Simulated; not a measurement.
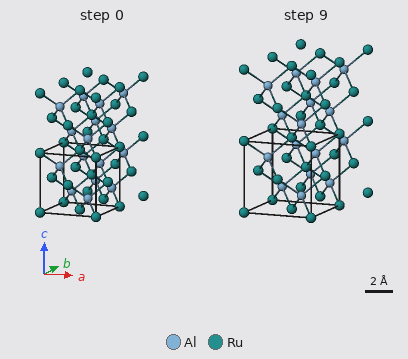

The structure of crystalline AlRu (a generated structure, set up in F-43m) (coarse preliminary run) before (left) and after (right) a relaxation, at one scale.

The picture is a ball-and-stick view of the conventional cell (4 times the calculation's cell), repeated 1 × 2 × 2 with one cell outlined, seen slightly off an axis. Lengths and directions refer to the drawn axes.

Level of theory: DFT PBE, scalar-relativistic, plane waves, PAW.

Input
```yaml
crystal:
  lattice:
    - [0.0, 2.30396637, 2.30396637]
    - [2.30396637, 0.0, 2.30396637]
    - [2.30396637, 2.30396637, 0.0]
  atoms:
    - { symbol: Al, position: [0.25, 0.25, 0.25] }
    - { symbol: Ru, position: [0.0, 0.0, 0.0] }
basis:
  ecutwfc: 420
kpoints:
  mp_grid: { grid: [6, 6, 6] }
hamiltonian:
  xc: pbe
scf:
  occupations: { method: gaussian, width: 0.1 }
  lower_state_search: "off"
output:
  forces: true
  stress: true
  eigenvalues: true
relax:
  adjacent_minimum: "off"
  f_tol: 0.04
  max_steps: 70
  cell: { stress_tol: 0.4 }
```

Launched with:
```bash
dft run input.yaml --threads 1 --pin off --max-ram 2560MiB --backend cpu --events-out ev --progress --plain --runs-dir out
```

Q: Describe what moved and what it gained.

A: The energy falls by 4.372 eV per cell of the calculation in 7 accepted moves (9 points after the start). All forces vanish by symmetry, so only the cell relaxes. The pressure goes from 126.33 to −0.10 GPa. The SCF was repeated twice at an unchanged geometry on a basis and grid sized afresh for the cell, which shifted the energy by 0.158 eV per cell of the calculation at most. The atoms keep their places relative to the cell (all moves are under 0.005 Å). The drawn cell changes as follows: a = b = c 4.608 → 5.523 Å (+19.9 %); the volume changes by +72.2 %. Some distances before and after: Al1–Ru2 1.995 → 2.392 Å. The space group stays F-43m (No. 216). Cost: 25 s on 1 thread of Intel(R) Xeon(R) Processor @ 2.50GHz (Skylake/Cascade Lake), with other jobs on the host, peak memory 0.32 GiB.
